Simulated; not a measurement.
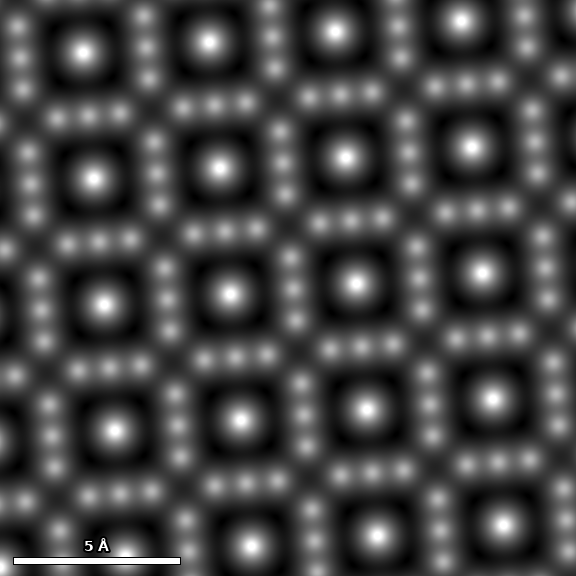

Map of the projected electrostatic potential of a crystal. Computed as the sum of neutral-atom potentials (tabulated electron scattering factors, B = 0.3 Å²) projected along the beam and smoothed by 0.25 Å; brighter is more positive. The display is stretched by a gamma of 0.6; percentages refer to the linear signal.

### Give the net of the columns and its spacings.

The pattern repeats on a square net with a repeat of 3.8 Å.

### What is the plane group of the image?

p4mm: fourfold points with mirror lines through them along the axes and the diagonals.

### How many columns does the smallest repeating cell hold, and how many levels of brightness?

7 columns in the primitive cell of 14.6 Å², with 2 levels of brightness (about 100, 50 % of the brightest, counted from the darkest point).

The crystal is C (Pm-3n, No. 223) seen along [001]. Atomic positions: the geometry given to an electronic-structure calculation, possibly off equilibrium; the starting structure was generated, so it need not be a known form of this composition.

The run behind this (8 atoms in its input) took 0.55 s of wall time on 4 threads of Arm Neoverse V2, with a peak memory of 0.32 GiB. Command: `dft run input.yaml --threads 4 --pin off --max-ram 8192MiB --backend cpu --events-out ev --progress --plain --runs-dir out`. The host was shared, so the time is rough. The program was a development build.
